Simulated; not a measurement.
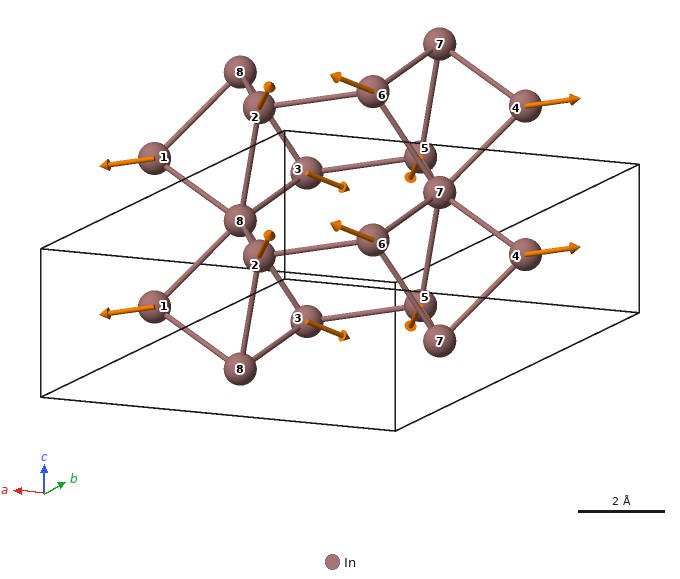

A relaxation of crystalline In (a generated structure, set up in P6/mmm) (coarse preliminary run). The starting structure is drawn; orange arrows show the displacements (the part carried along by the change of the cell is left out), 20 times their true length.

The picture is a ball-and-stick view of the cell of the calculation, repeated 1 × 1 × 2 with one cell outlined, seen from a free direction.

These are results of an electronic-structure code, DFT PBE, scalar-relativistic, plane waves, PAW, not measurements.

Input file:
```yaml
crystal:
  lattice:
    - [8.49406812, 0.0, 0.0]
    - [-4.24703406, 7.35607878, 0.0]
    - [0.0, 0.0, 3.87103492]
  atoms:
    - { symbol: In, position: [0.8099998, 0.1900002, 0.5] }
    - { symbol: In, position: [0.8099998, 0.6199996, 0.5] }
    - { symbol: In, position: [0.3800004, 0.1900002, 0.5] }
    - { symbol: In, position: [0.1900002, 0.8099998, 0.5] }
    - { symbol: In, position: [0.1900002, 0.3800004, 0.5] }
    - { symbol: In, position: [0.6199996, 0.8099998, 0.5] }
    - { symbol: In, position: [0.33333333, 0.66666667, 0.0] }
    - { symbol: In, position: [0.66666667, 0.33333333, 0.0] }
basis:
  ecutwfc: 420
kpoints:
  mp_grid: { grid: [3, 3, 4] }
hamiltonian:
  xc: pbe
scf:
  occupations: { method: gaussian, width: 0.1 }
  lower_state_search: "off"
output:
  forces: true
  stress: true
  eigenvalues: true
relax:
  adjacent_minimum: "off"
  f_tol: 0.04
  max_steps: 70
  cell: { stress_tol: 0.4 }
```

Command:
```bash
dft run input.yaml --threads 1 --pin off --max-ram 2560MiB --backend cpu --events-out ev --progress --plain --runs-dir out
```

> Describe the change and its energy.

Over 4 accepted moves (5 points after the start) the energy falls by 81.1 meV per atom. The largest force component goes from 0.17 to 0.022 eV/Å. Pressure: 5.42 GPa at the start and 0.07 GPa at the end. The SCF was repeated once at an unchanged geometry on a basis and grid sized afresh for the cell, which shifted the energy by 0.6 meV per atom at most. The largest moves relative to the cell, 0.068 Å, are those of In1, In2, In3, In4, In5 and In6. In5 goes along [−1 −2 0]. Cell: a = b 8.494 → 9.192 Å (+8.2 %), c 3.871 → 3.726 Å (−3.7 %). Volume +12.7 %. Some distances before and after: In1–In5 2.795 → 2.957 Å, In1–In8 2.862 → 2.999 Å. Among the angles between lasting bonds that change: In8–In2–In8 85.1° → 76.8°, In1–In8–In2 79.3° → 85.5°, In1–In8–In2 136.8° → 133.9°. The space group stays P6/mmm (No. 191). Cost: 34 s on 1 thread of Intel(R) Xeon(R) 6975P-C (Granite Rapids), on a shared host, peak memory 0.58 GiB.

Limits of the set-up: the k-point mesh is coarse for a cell with partly filled bands.
